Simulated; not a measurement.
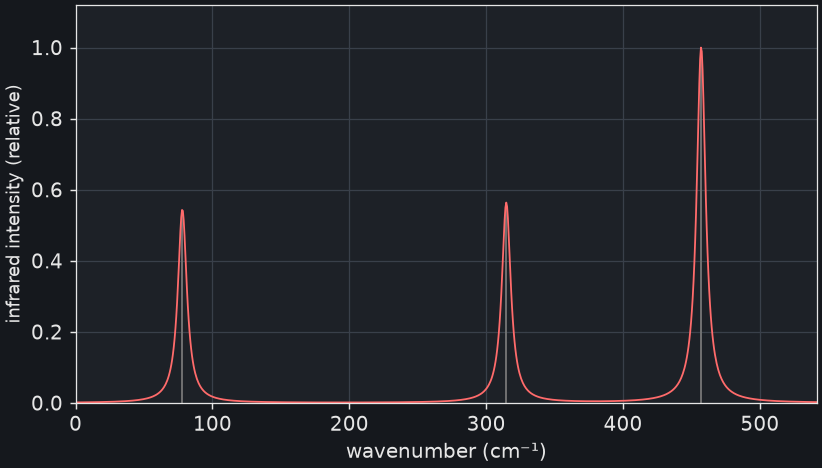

The figure shows the infrared spectrum of the zone-centre phonons for HfO₂, space group P4_2/nmc (No. 137) (cell built by us, not taken from a database). Lines are broadened by Lorentzians of 8 cm⁻¹ full width; the spectrum is scaled to its strongest line. These are zero-field (TO) frequencies; inactive modes don't show.

Starting cell:
```
CELL_PARAMETERS angstrom
3.56710 0.00000 0.00000
0.00000 3.56710 0.00000
0.00000 0.00000 5.16606
ATOMIC_POSITIONS crystal
Hf 0.50000 0.50000 0.50000
Hf 0.00000 0.00000 0.00000
O 0.00000 0.50000 0.70010
O 0.50000 0.00000 0.79990
O 0.50000 0.00000 0.29990
O 0.00000 0.50000 0.20010
```

Method: perturbation theory at the zone centre of a relaxed insulator, optical modes (intensities summed over a level), dielectric tensors and Born charges, a negative frequency is imaginary, spin-unpolarised plane waves. Level: PBEsol.

- periodic directions: 3
- potentials: PAW
- wave cutoff: 420 eV
- k mesh: 6×6×4

Which are the strongest infrared lines?

The strongest infrared line is at 457.1 cm⁻¹, followed by 314.7 (56 % of it) and 78.0 (54 % of it).

Keep in mind: empty bands loosely converged; reference bands not vouched for.

The PBEsol phonon run behind this needed 2.6 min of wall time on one NVIDIA H100 GPU, with 2 threads of AMD EPYC 7R13 (Zen 3). The host was shared, so the time is rough. The program was a development build.
